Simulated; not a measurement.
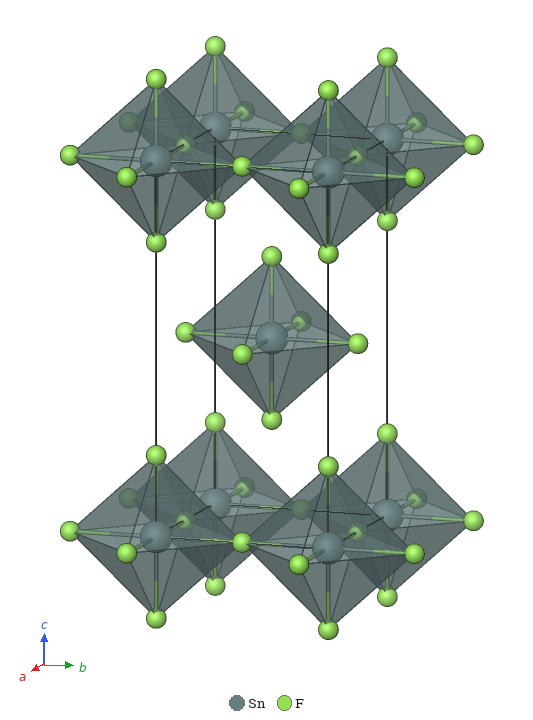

Figure: polyhedral view slightly off an axis. The wireframe shows the conventional unit cell. Some neighbours outside the box are added.

SnF₄, space group I4/mmm (No. 139), a = 4.161 Å, b = 4.161 Å, c = 8.761 Å, α = 90.00°, β = 90.00°, γ = 90.00°. Starting structure: a structure type known for this compound. Earlier steps of the study, as a rule a relaxation of our own, may have changed the cell and positions, so they can lie some per cent off the listed ones. It was the input of a calculation with the program.

This one geometry was computed with an electronic-structure code (DFT, plane waves, PAW) at six levels of theory: PBE with spin-orbit coupling, LDA, HSE06, PBE, r2SCAN and PBEsol.

Which level gives the highest pressure at this volume, and what does that say about its equilibrium volume?

Answer. Highest: PBE with spin-orbit coupling (0.0 GPa) and PBE (0.0 GPa), which points to the largest equilibrium volume. Lowest, with the smallest volume: LDA (-7.1 GPa). Levels within 0.5 GPa of each other can't be told apart.

How does the band gap change with the level of theory?

Answer. LDA: a gap of 3.03 eV on the k-mesh; PBEsol: a gap of 3.17 eV on the k-mesh; PBE: a gap of 3.25 eV, indirect; PBE with spin-orbit coupling: a gap of 3.26 eV on the k-mesh; r2SCAN: a gap of 3.97 eV on the k-mesh; HSE06: a gap of 5.40 eV on the k-mesh.

Collect the results in a table.

Answer.
| level | cutoff (eV) | k-mesh of the run's cell | gap (eV) | pressure (GPa) |
| --- | --- | --- | --- | --- |
| PBE with spin-orbit coupling | 420 | 10×10×10 | 3.26 | 0.0 |
| LDA | 420 | 10×10×10 | 3.03 | -7.1 |
| HSE06 | 420 | 6×6×6 | 5.40 | -4.9 |
| PBE | 420 | 10×10×10 | 3.25 | 0.0 |
| r2SCAN | 500 | 10×10×10 | 3.97 | -5.1 |
| PBEsol | 420 | 10×10×10 | 3.17 | -3.3 |

Gaps are taken on the k-mesh, the band path or extra points of each run.

Wall time of the runs with 5 atoms in the input: PBEsol single point, 2.1 s; LDA single point, 2.3 s; r2SCAN single point, 4.6 s; PBE single point, 14 s; PBE single point with spin-orbit coupling, 15 s; HSE06 single point, 30 s. They ran on 4 threads of Intel Xeon 6975P-C (Granite Rapids). Launch command: `dft run input.yaml --threads 4 --pin off --max-ram 7168MiB --backend cpu --events-out ev --progress --plain --runs-dir out`. The times give a sense of scale, and aren't a controlled comparison. The hosts were shared, and the program was a development build.
